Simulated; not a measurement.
# NaSbTe2: how the settings move a single-point run

How sensitive is a single-point run of NaSbTe2 to its settings? A reference run comes first, then five runs with altered input. The cell is built on a prototype (ordering on rocksalt) and needn't be the phase found in nature.

Computed with an electronic-structure code (reference: DFT, PBE, plane waves, PAW, unless a step's input says otherwise).

5 further runs of the same task are left out: 3 for a known fault of the program, 2 that didn't finish.

### 1 The system as given

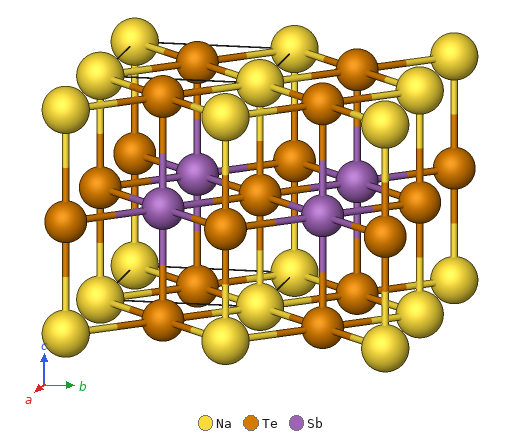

Start, viewed slightly off an axis; sodium yellow, tellurium orange, antimony purple. 2×2×1 cells are drawn. Atoms on the faces are drawn again on the opposite ones.

Coordinates:

```
Na Te Sb
1.0
     4.41604    0.00000    0.00000
     0.00000    4.41604    0.00000
     0.00000    0.00000    6.18774
Na Te Sb
1 2 1
Cartesian
  0.0000 0.0000 0.0000
  0.0000 0.0000 3.0939
  2.2080 2.2080 0.0000
  2.2080 2.2080 3.0939
```

### 2 The reference run

input.yaml reads:

```yaml
crystal:
  lattice:
    - [4.4160375956, 0.0, 0.0]
    - [0.0, 4.4160375956, 0.0]
    - [0.0, 0.0, 6.1877449997]
  atoms:
    - { symbol: Na, position: [0.0, 0.0, 0.0] }
    - { symbol: Te, position: [0.0, 0.0, 0.5] }
    - { symbol: Sb, position: [0.5, 0.5, 0.5] }
    - { symbol: Te, position: [0.5, 0.5, 0.0] }
kpoints:
  mp_grid: { grid: [4, 4, 4] }
hamiltonian:
  xc: pbe
scf:
  occupations: { method: fermi_dirac, width: 0.02 }
  n_extra_bands: 5
output:
  forces: true
  stress: true
  eigenvalues: true
  write_density: true
  write_potential: true
  elf: true
  volumetric_format: npy
```

Command:

```sh
dft run input.yaml --threads 4 --pin off --max-ram 3686MiB --backend cpu --events-out ev --progress --plain --runs-dir out
```

Log:

```text
Warning: RAYON_NUM_THREADS=4 ignored (pool sized by the plan → 4); use --threads N
scf.n_extra_bands = 5 over 28 filled bands (N_el = 56.0): the run solves 33 bands
Engine: dft, aarch64-unknown-linux-gnu
Pseudopotentials: kind: paw
Pseudopotential: Na, paw, valence charge 9, recommended cutoff 420 eV (normal), Na.paw
Pseudopotential: Te, paw, valence charge 16, recommended cutoff 420 eV (normal), Te.paw
Pseudopotential: Sb, paw, valence charge 15, recommended cutoff 420 eV (normal), Sb.paw
Functional definition: PBE
  parameter kappa = 0.804
  parameter beta = 0.06672455060314922
  exchange = pbe_x(kappa = kappa, mu = beta*pi^2/3)
  correlation = pbe_c(beta = beta)
Crystal: 4 atoms, lattice volume = 120.670 Å³
Basis set: ecut = 420 eV, 2397 PW (Γ), exchange–correlation on 60×60×90 points (8 copies of the dense FFT grid, shifted against one another)
Bands: 33, of which v1, the nominal top of the filled ones, is band 28 counted from 1 (27 counted from 0)
Symmetry: 16 space group operations
Space group: P4/mmm (ITA 123), of the structure as read, at distance tolerance 4.9e-5 Å
k-points: 18 of 64
Non-local potential: Na, projectors of the file, l = 0: 3, l = 1: 2, l = 2: 1
Non-local potential: Te, projectors of the file, l = 0: 2, l = 1: 2, l = 2: 2, l = 3: 2
Non-local potential: Sb, projectors of the file, l = 0: 2, l = 1: 2, l = 2: 2, l = 3: 2
PAW form: soft (Blöchl's): semilocal exchange-correlation on the pseudo side does not see the compensation charge
PAW one-centre angular grid: Na, 110 points (default); XC on 64 Gauss nodes
PAW one-centre angular grid: Te, 590 points (default); XC on 64 Gauss nodes
PAW one-centre angular grid: Sb, 590 points (default); XC on 64 Gauss nodes
Initial density: superposition of atomic densities (neutral atoms: chi_scale 0, normalization atom), corrected by the library's trained network
Initial wavefunctions: pseudopotential atomic-orbital guess
Functional: x = pbe(κ = 0.804, μ = 0.2195149727645171), c = pbe(β = 0.06672455060314922)
SCF iter   1: F=—  HF=-21932.170335 eV  |F-HF|=—  |Δ(HF+E_count)|=         —  Δρ=2.59e-3  dr2=9.64e-3  ethr=1.77e-3  ⟨swp⟩=9.1  Hψ=2693  notcnv=0
preconditioner: auto → LDOS  [metal: Δε(μ)=0.037 eV  Ē_g=8.058 eV  σ=0.020 eV  W_gap=0.37  n_scr=28 (ndim 8)  ℏωp=14.3 eV  f_vac=0.010  D(μ)=2.59/eV (n_scr^D=14)  β→1.0]
SCF iter   2: F=—  HF=-21932.166130 eV  |F-HF|=—  |Δ(HF+E_count)|=   4.21e-3  Δρ=9.94e-4  dr2=1.51e-3  ethr=1.72e-5  ⟨swp⟩=2.9  Hψ=1258  notcnv=0  defer=13
preconditioner: auto → Kerker (q_TF=auto, 2.401 Å⁻¹)  [metal: Δε(μ)=0.029 eV  Ē_g=8.054 eV  σ=0.020 eV  W_gap=0.34  n_scr=28 (ndim 8)  ℏωp=14.3 eV  f_vac=0.006  D(μ)=2.61/eV (n_scr^D=14)  β→0.5]
SCF iter   3: F=—  HF=-21932.165666 eV  |F-HF|=—  |Δ(HF+E_count)|=   4.64e-4  Δρ=2.81e-4  dr2=1.28e-4  ethr=2.69e-6  ⟨swp⟩=2.2  Hψ=952  notcnv=0  defer=13
SCF iter   4: F=—  HF=-21932.165695 eV  |F-HF|=—  |Δ(HF+E_count)|=   2.88e-5  Δρ=8.51e-5  dr2=1.00e-5  ethr=2.28e-7  ⟨swp⟩=2.2  Hψ=1058  notcnv=0  defer=13
SCF iter   5: F=—  HF=-21932.165605 eV  |F-HF|=—  |Δ(HF+E_count)|=   8.96e-5  Δρ=3.61e-5  dr2=3.05e-6  ethr=1.79e-8  ⟨swp⟩=2.0  Hψ=1073  notcnv=0  defer=13
SCF iter   6: F=—  HF=-21932.165606 eV  |F-HF|=—  |Δ(HF+E_count)|=   6.67e-7  Δρ=1.23e-5  dr2=2.81e-7  ethr=5.44e-9  ⟨swp⟩=2.0  Hψ=745  notcnv=0  defer=13
SCF iter   7: F=-21932.165606 eV  HF=-21932.165606 eV  |F-HF|=1.62e-8  |Δ(HF+E_count)|=   2.25e-7  Δρ=4.14e-6  dr2=2.24e-8  ethr=1.79e-10  ⟨swp⟩=13.3  Hψ=4392  notcnv=0
SCF 1 converged in 7 iterations: F = -21932.165606 eV  dr2 = 2.24e-8
SCF converged after 7 iterations
Free energy (F): -21932.165606 eV
Harris-Foulkes:  -21932.165606 eV  (|F-HF|=1.62e-8)
Internal energy: -21932.162181 eV  (E = F + TS)
E sigma→0 (E₀):  -21932.163894 eV
Entropy (-TS):   -0.003425 eV (-0.856 meV/atom)
Fermi energy:    7.345553 eV
--- Per-component energies (eV) ---
  E_band       = -924.628045
  E_kinetic    = 687.841591
  E_local      = -5441.420898  (includes V_loc(G=0)·N_el)
  E_nonlocal   = -143.584213
  E_hartree    = 2809.829261
  E_xc         = -425.881549
  E_vxc        = -354.395233  (∫ρ·V_xc dr)
  E_paw        = -14162.392638  (= ΣΔE_a)
  E_vpaw       = -1292.724093  (= ΣTr[D̂ρ^β])
  E_aug_tail   = -0.000401  (compensation charges beyond the density's cutoff)
  E_ewald      = -5256.553335
  E_smearing   = -0.003425  (= −TS)
  E_closure    = 0.000000  (closes the sum)
  Σ components = -21932.165606   (vs F -21932.165606, Δ=0.00e0)
--- Forces (eV/Å), atoms counted from 1 ---
  atom   1  Na    -0.00000000    -0.00000000     0.00000000
  atom   2  Te    -0.00000000     0.00000000     0.00000000
  atom   3  Sb     0.00000000    -0.00000000     0.00000000
  atom   4  Te     0.00000000     0.00000000     0.00000000
  max |Σ_I F_I| component: 2.85e-29 eV/Å
--- Stress (GPa, compression-positive) ---
        0.630687       0.000000       0.000000
        0.000000       0.630687       0.000000
        0.000000       0.000000       0.935269
  P = ⅓ Tr σ = 0.7322 GPa (7.322 kbar)
--- Band table (eV; the first three rows and the last of 18) ---
  k-point 0: bands = ["-43.7209", "-29.1712", "-29.1692", "-29.0167", "-29.0167", "-28.9744", "-28.3548", "-28.3045", "-28.3045", "-28.1844", "-28.1769", "-21.9861", "-21.9830", "-21.9683", "-21.9672", "-21.9672", "-15.6604", "-15.6394", "-15.6394", "-4.7880", "-2.4812", "0.5418", "2.8831", "4.2547", "4.2547", "6.7960", "7.3790", "7.3790", "10.4512", "10.9388", "10.9388", "11.0385", "12.0813"]
  k-point 1: bands = ["-43.7209", "-29.1712", "-29.1692", "-29.0167", "-29.0167", "-28.9744", "-28.3546", "-28.3045", "-28.3045", "-28.1844", "-28.1769", "-21.9861", "-21.9830", "-21.9687", "-21.9672", "-21.9672", "-15.6604", "-15.6394", "-15.6394", "-4.6948", "-2.6620", "0.2262", "3.8625", "4.3122", "4.3122", "6.6411", "7.1980", "7.1980", "10.1272", "10.5929", "10.8683", "10.8683", "11.7730"]
  k-point 2: bands = ["-43.7209", "-29.1712", "-29.1692", "-29.0167", "-29.0167", "-28.9745", "-28.3544", "-28.3045", "-28.3045", "-28.1844", "-28.1769", "-21.9861", "-21.9830", "-21.9690", "-21.9672", "-21.9672", "-15.6605", "-15.6394", "-15.6394", "-4.5840", "-2.8637", "0.0369", "4.3747", "4.3747", "4.9552", "6.7998", "7.0211", "7.0211", "8.1929", "10.7866", "10.8232", "10.8232", "12.4094"]
  k-point 17: bands = ["-43.7208", "-29.1715", "-29.1675", "-29.0169", "-29.0169", "-28.9739", "-28.3539", "-28.3047", "-28.3047", "-28.1847", "-28.1754", "-21.9870", "-21.9818", "-21.9678", "-21.9678", "-21.9666", "-15.6598", "-15.6429", "-15.6429", "-2.9849", "-2.4153", "-1.6594", "2.5862", "2.5862", "5.4497", "5.4497", "5.7109", "7.3534", "7.6556", "12.4530", "12.4530", "12.9198", "13.2911"]
```

Wall time 3.5 s (4 threads of an Arm CPU, shared host); peak memory 0.45 GiB.

### 3 Changed: occupations.method methfessel_paxton, occupations.width 0.001

input.yaml, as its differences from that of step 2:

```diff
@@ -15,3 +15,3 @@
 scf:
-  occupations: { method: fermi_dirac, width: 0.02 }
+  occupations: { method: methfessel_paxton, width: 0.001 }
   n_extra_bands: 5
@@ -21,5 +21 @@
   eigenvalues: true
-  write_density: true
-  write_potential: true
-  elf: true
-  volumetric_format: npy
```

Command:

```sh
dft run input.yaml --threads 4 --pin off --max-ram 3686MiB --backend cpu --events-out ev --progress --plain --runs-dir out
```

Log:

```text
Warning: RAYON_NUM_THREADS=4 ignored (pool sized by the plan → 4); use --threads N
scf.n_extra_bands = 5 over 28 filled bands (N_el = 56.0): the run solves 33 bands
[... 10 set-up lines as earlier in the session ...]
Crystal: 4 atoms, lattice volume = 120.670 Å³
Basis set: ecut = 420 eV, 2397 PW (Γ), exchange–correlation on 60×60×90 points (8 copies of the dense FFT grid, shifted against one another)
Bands: 33, of which v1, the nominal top of the filled ones, is band 28 counted from 1 (27 counted from 0)
[... 2 set-up lines as earlier in the session ...]
k-points: 18 of 64
[... 10 set-up lines as earlier in the session ...]
SCF iter   1: F=—  HF=-21932.168075 eV  |F-HF|=—  |Δ(HF+E_count)|=         —  Δρ=2.72e-3  dr2=1.06e-2  ethr=1.77e-3  ⟨swp⟩=9.4  Hψ=2721  notcnv=0
preconditioner: auto → LDOS  [insulator: Δε(μ)=0.037 eV  Ē_g=8.058 eV  σ=0.001 eV  W_gap=0.50  n_scr=28 (ndim 8)  ℏωp=14.3 eV  f_vac=0.010  D(μ)=105.79/eV (n_scr^D=4112)  ε∞_Penn≈4.2  β→1.0]
SCF iter   2: F=—  HF=-21932.163917 eV  |F-HF|=—  |Δ(HF+E_count)|=   4.16e-3  S|Δr|=    0.00e0  Δρ=1.36e-3  dr2=2.17e-3  ethr=1.89e-5  ⟨swp⟩=3.0  Hψ=1266  notcnv=0  defer=17
preconditioner: auto → Resta (q_TF=auto, 2.401 Å⁻¹)  ε∞=4.2  [insulator: Δε(μ)=0.025 eV  Ē_g=8.051 eV  σ=0.001 eV  W_gap=0.75  n_scr=28 (ndim 8)  ℏωp=14.3 eV  f_vac=0.007  D(μ)=89.79/eV (n_scr^D=3186)  ε∞_Penn≈4.2  β→0.5]
SCF iter   3: F=—  HF=-21932.163364 eV  |F-HF|=—  |Δ(HF+E_count)|=   5.53e-4  S|Δr|=    0.00e0  Δρ=4.15e-4  dr2=2.50e-4  ethr=3.88e-6  ⟨swp⟩=3.3  Hψ=1097  notcnv=0  defer=17
SCF iter   4: F=—  HF=-21932.163386 eV  |F-HF|=—  |Δ(HF+E_count)|=   2.26e-5  S|Δr|=    0.00e0  Δρ=1.29e-4  dr2=3.06e-5  ethr=4.47e-7  ⟨swp⟩=2.8  Hψ=990  notcnv=0  defer=17
SCF iter   5: F=—  HF=-21932.163306 eV  |F-HF|=—  |Δ(HF+E_count)|=   8.08e-5  S|Δr|=    0.00e0  Δρ=3.98e-5  dr2=2.84e-6  ethr=5.46e-8  ⟨swp⟩=2.9  Hψ=944  notcnv=0  defer=17
SCF iter   6: F=—  HF=-21932.163306 eV  |F-HF|=—  |Δ(HF+E_count)|=   5.66e-7  S|Δr|=    0.00e0  Δρ=1.46e-5  dr2=3.94e-7  ethr=5.07e-9  ⟨swp⟩=2.0  Hψ=927  notcnv=0  defer=17
SCF iter   7: F=-21932.163306 eV  HF=-21932.163306 eV  |F-HF|=2.68e-8  |Δ(HF+E_count)|=   1.50e-7  S|Δr|=    0.00e0  Δρ=5.36e-6  dr2=3.25e-8  ethr=1.79e-10  ⟨swp⟩=9.8  Hψ=2710  notcnv=0
SCF 1 converged in 7 iterations: F = -21932.163306 eV  dr2 = 3.25e-8
SCF converged after 7 iterations
Stability not checked: this state was not tested for a lower state beside it, because cold or Methfessel-Paxton smearing, or corrected tetrahedra, fill the levels in a way that the test cannot read (fill_not_monotonic; see scf.lower_state_search)
Free energy (F): -21932.163306 eV
Harris-Foulkes:  -21932.163306 eV  (|F-HF|=2.68e-8)
Internal energy: -21932.163293 eV  (E = F + TS)
E sigma→0 (E₀):  -21932.163303 eV
Entropy (-TS):   -0.000013 eV (-0.003 meV/atom)
Fermi energy:    7.342362 eV
--- Per-component energies (eV) ---
  E_band       = -924.668035
  E_kinetic    = 687.832812
  E_local      = -5441.366132  (includes V_loc(G=0)·N_el)
  E_nonlocal   = -143.578878
  E_hartree    = 2809.785841
  E_xc         = -425.875730
  E_vxc        = -354.388597  (∫ρ·V_xc dr)
  E_paw        = -14162.407470  (= ΣΔE_a)
  E_vpaw       = -1292.749917  (= ΣTr[D̂ρ^β])
  E_aug_tail   = -0.000401  (compensation charges beyond the density's cutoff)
  E_ewald      = -5256.553335
  E_smearing   = -0.000013  (= −TS)
  E_closure    = -0.000000  (closes the sum)
  Σ components = -21932.163306   (vs F -21932.163306, Δ=0.00e0)
--- Forces (eV/Å), atoms counted from 1 ---
  atom   1  Na    -0.00000000     0.00000000     0.00000000
  atom   2  Te    -0.00000000     0.00000000     0.00000000
  atom   3  Sb     0.00000000    -0.00000000     0.00000000
  atom   4  Te     0.00000000    -0.00000000     0.00000000
  max |Σ_I F_I| component: 3.76e-29 eV/Å
--- Stress (GPa, compression-positive) ---
        0.655124       0.000000       0.000000
        0.000000       0.655124       0.000000
        0.000000       0.000000       0.817102
  P = ⅓ Tr σ = 0.7091 GPa (7.091 kbar)
--- Band table (eV; the first three rows and the last of 18) ---
  k-point 0: bands = ["-43.7170", "-29.1687", "-29.1667", "-29.0149", "-29.0149", "-28.9729", "-28.3602", "-28.3078", "-28.3078", "-28.1814", "-28.1739", "-21.9928", "-21.9897", "-21.9742", "-21.9731", "-21.9731", "-15.6567", "-15.6354", "-15.6354", "-4.7893", "-2.4813", "0.5390", "2.8790", "4.2534", "4.2534", "6.7944", "7.3813", "7.3813", "10.4509", "10.9367", "10.9367", "11.0408", "12.0773"]
  k-point 1: bands = ["-43.7170", "-29.1687", "-29.1667", "-29.0149", "-29.0149", "-28.9729", "-28.3600", "-28.3078", "-28.3078", "-28.1814", "-28.1739", "-21.9928", "-21.9897", "-21.9746", "-21.9732", "-21.9732", "-15.6568", "-15.6353", "-15.6353", "-4.6960", "-2.6622", "0.2232", "3.8595", "4.3108", "4.3108", "6.6391", "7.2003", "7.2003", "10.1233", "10.5923", "10.8661", "10.8661", "11.7751"]
  k-point 2: bands = ["-43.7170", "-29.1686", "-29.1667", "-29.0149", "-29.0149", "-28.9730", "-28.3598", "-28.3078", "-28.3078", "-28.1814", "-28.1739", "-21.9928", "-21.9897", "-21.9749", "-21.9732", "-21.9732", "-15.6569", "-15.6353", "-15.6353", "-4.5852", "-2.8643", "0.0338", "4.3733", "4.3733", "4.9546", "6.7955", "7.0233", "7.0233", "8.1893", "10.7855", "10.8211", "10.8211", "12.4129"]
  k-point 17: bands = ["-43.7169", "-29.1690", "-29.1650", "-29.0151", "-29.0151", "-28.9724", "-28.3593", "-28.3079", "-28.3079", "-28.1818", "-28.1725", "-21.9937", "-21.9886", "-21.9738", "-21.9738", "-21.9725", "-15.6561", "-15.6389", "-15.6389", "-2.9841", "-2.4163", "-1.6645", "2.5848", "2.5848", "5.4523", "5.4523", "5.7117", "7.3480", "7.6506", "12.4511", "12.4511", "12.9236", "13.2907"]
```

Run time: 2.6 s. Hardware: 4 threads of an Arm CPU, shared host; peak memory 0.45 GiB.

Changing the smearing hardly moves the energy: +0.1 meV/atom.

### 4 Changed: mixing.ndim 2

input.yaml, as its differences from that of step 2:

```diff
@@ -17,2 +17,4 @@
   n_extra_bands: 5
+  mixing: { ndim: 2 }
+  max_iter: 76
 output:
@@ -21,5 +23 @@
   eigenvalues: true
-  write_density: true
-  write_potential: true
-  elf: true
-  volumetric_format: npy
```

Command:

```sh
dft run input.yaml --threads 4 --pin off --max-ram 3686MiB --backend cpu --events-out ev --progress --plain --runs-dir out
```

Log:

```text
Warning: RAYON_NUM_THREADS=4 ignored (pool sized by the plan → 4); use --threads N
scf.n_extra_bands = 5 over 28 filled bands (N_el = 56.0): the run solves 33 bands
[... 10 set-up lines as earlier in the session ...]
Crystal: 4 atoms, lattice volume = 120.670 Å³
Basis set: ecut = 420 eV, 2397 PW (Γ), exchange–correlation on 60×60×90 points (8 copies of the dense FFT grid, shifted against one another)
Bands: 33, of which v1, the nominal top of the filled ones, is band 28 counted from 1 (27 counted from 0)
[... 2 set-up lines as earlier in the session ...]
k-points: 18 of 64
[... 10 set-up lines as earlier in the session ...]
SCF iter   1: F=—  HF=-21932.170335 eV  |F-HF|=—  |Δ(HF+E_count)|=         —  Δρ=2.59e-3  dr2=9.64e-3  ethr=1.77e-3  ⟨swp⟩=9.1  Hψ=2693  notcnv=0
preconditioner: auto → LDOS  [metal: Δε(μ)=0.037 eV  Ē_g=8.058 eV  σ=0.020 eV  W_gap=0.37  n_scr=28 (ndim 2)  ℏωp=14.3 eV  f_vac=0.010  D(μ)=2.59/eV (n_scr^D=14)  β→1.0]
SCF iter   2: F=—  HF=-21932.166130 eV  |F-HF|=—  |Δ(HF+E_count)|=   4.21e-3  Δρ=9.94e-4  dr2=1.51e-3  ethr=1.72e-5  ⟨swp⟩=2.9  Hψ=1258  notcnv=0  defer=13
preconditioner: auto → Kerker (q_TF=auto, 2.401 Å⁻¹)  [metal: Δε(μ)=0.029 eV  Ē_g=8.054 eV  σ=0.020 eV  W_gap=0.34  n_scr=28 (ndim 2)  ℏωp=14.3 eV  f_vac=0.006  D(μ)=2.61/eV (n_scr^D=14)  β→0.5]
SCF iter   3: F=—  HF=-21932.165666 eV  |F-HF|=—  |Δ(HF+E_count)|=   4.64e-4  Δρ=2.81e-4  dr2=1.28e-4  ethr=2.69e-6  ⟨swp⟩=2.2  Hψ=952  notcnv=0  defer=13
SCF iter   4: F=—  HF=-21932.165685 eV  |F-HF|=—  |Δ(HF+E_count)|=   1.88e-5  Δρ=1.28e-4  dr2=2.79e-5  ethr=2.28e-7  ⟨swp⟩=3.0  Hψ=1110  notcnv=0  defer=13
SCF iter   5: F=—  HF=-21932.165605 eV  |F-HF|=—  |Δ(HF+E_count)|=   7.97e-5  Δρ=6.99e-5  dr2=8.96e-6  ethr=4.99e-8  ⟨swp⟩=2.0  Hψ=787  notcnv=0  defer=13
SCF iter   6: F=—  HF=-21932.165606 eV  |F-HF|=—  |Δ(HF+E_count)|=   4.93e-7  Δρ=2.78e-5  dr2=1.21e-6  ethr=1.60e-8  ⟨swp⟩=2.0  Hψ=1067  notcnv=0  defer=13
SCF iter   7: F=—  HF=-21932.165606 eV  |F-HF|=—  |Δ(HF+E_count)|=   1.82e-7  Δρ=1.52e-5  dr2=5.24e-7  ethr=2.16e-9  ⟨swp⟩=2.0  Hψ=1046  notcnv=0  defer=13
SCF iter   8: F=—  HF=-21932.165606 eV  |F-HF|=—  |Δ(HF+E_count)|=   1.75e-7  Δρ=7.55e-6  dr2=1.20e-7  ethr=9.36e-10  ⟨swp⟩=2.1  Hψ=768  notcnv=0  defer=13
SCF iter   9: F=-21932.165606 eV  HF=-21932.165606 eV  |F-HF|=3.67e-10  |Δ(HF+E_count)|=   8.07e-8  Δρ=3.11e-6  dr2=1.89e-8  ethr=1.79e-10  ⟨swp⟩=7.8  Hψ=2214  notcnv=0
SCF 1 converged in 9 iterations: F = -21932.165606 eV  dr2 = 1.89e-8
SCF converged after 9 iterations
Free energy (F): -21932.165606 eV
Harris-Foulkes:  -21932.165606 eV  (|F-HF|=3.67e-10)
Internal energy: -21932.162181 eV  (E = F + TS)
E sigma→0 (E₀):  -21932.163894 eV
Entropy (-TS):   -0.003426 eV (-0.856 meV/atom)
Fermi energy:    7.345593 eV
--- Per-component energies (eV) ---
  E_band       = -924.618918
  E_kinetic    = 687.842632
  E_local      = -5441.413920  (includes V_loc(G=0)·N_el)
  E_nonlocal   = -143.586033
  E_hartree    = 2809.822347
  E_xc         = -425.881744
  E_vxc        = -354.395531  (∫ρ·V_xc dr)
  E_paw        = -14162.391727  (= ΣΔE_a)
  E_vpaw       = -1292.721109  (= ΣTr[D̂ρ^β])
  E_aug_tail   = -0.000401  (compensation charges beyond the density's cutoff)
  E_ewald      = -5256.553335
  E_smearing   = -0.003426  (= −TS)
  E_closure    = -0.000000  (closes the sum)
  Σ components = -21932.165606   (vs F -21932.165606, Δ=0.00e0)
--- Forces (eV/Å), atoms counted from 1 ---
  atom   1  Na    -0.00000000    -0.00000000     0.00000000
  atom   2  Te    -0.00000000    -0.00000000     0.00000000
  atom   3  Sb     0.00000000     0.00000000     0.00000000
  atom   4  Te     0.00000000     0.00000000     0.00000000
  max |Σ_I F_I| component: 1.19e-28 eV/Å
--- Stress (GPa, compression-positive) ---
        0.630792       0.000000       0.000000
        0.000000       0.630792       0.000000
        0.000000       0.000000       0.935395
  P = ⅓ Tr σ = 0.7323 GPa (7.323 kbar)
--- Band table (eV; the first three rows and the last of 18) ---
  k-point 0: bands = ["-43.7208", "-29.1709", "-29.1690", "-29.0165", "-29.0165", "-28.9742", "-28.3546", "-28.3043", "-28.3043", "-28.1842", "-28.1766", "-21.9858", "-21.9828", "-21.9680", "-21.9669", "-21.9669", "-15.6602", "-15.6392", "-15.6392", "-4.7879", "-2.4812", "0.5419", "2.8831", "4.2547", "4.2547", "6.7960", "7.3790", "7.3790", "10.4511", "10.9388", "10.9388", "11.0386", "12.0813"]
  k-point 1: bands = ["-43.7208", "-29.1709", "-29.1690", "-29.0165", "-29.0165", "-28.9742", "-28.3544", "-28.3043", "-28.3043", "-28.1842", "-28.1766", "-21.9858", "-21.9828", "-21.9684", "-21.9669", "-21.9669", "-15.6603", "-15.6392", "-15.6392", "-4.6948", "-2.6619", "0.2263", "3.8625", "4.3122", "4.3122", "6.6411", "7.1981", "7.1981", "10.1273", "10.5928", "10.8683", "10.8683", "11.7730"]
  k-point 2: bands = ["-43.7208", "-29.1709", "-29.1690", "-29.0165", "-29.0165", "-28.9743", "-28.3542", "-28.3042", "-28.3042", "-28.1842", "-28.1766", "-21.9858", "-21.9828", "-21.9687", "-21.9670", "-21.9670", "-15.6603", "-15.6392", "-15.6392", "-4.5840", "-2.8637", "0.0370", "4.3747", "4.3747", "4.9552", "6.7999", "7.0211", "7.0211", "8.1930", "10.7866", "10.8232", "10.8232", "12.4094"]
  k-point 17: bands = ["-43.7207", "-29.1713", "-29.1673", "-29.0167", "-29.0167", "-28.9737", "-28.3537", "-28.3044", "-28.3044", "-28.1845", "-28.1751", "-21.9867", "-21.9816", "-21.9675", "-21.9675", "-21.9663", "-15.6596", "-15.6428", "-15.6428", "-2.9849", "-2.4152", "-1.6593", "2.5862", "2.5862", "5.4497", "5.4497", "5.7109", "7.3534", "7.6557", "12.4530", "12.4530", "12.9199", "13.2911"]
```

It took 2.8 s on 4 threads of an Arm CPU, shared host; peak memory 0.45 GiB.

Same state: the changed mixing leaves the energy within 0.5 meV/atom.

(Continued in part 2 of 2.)
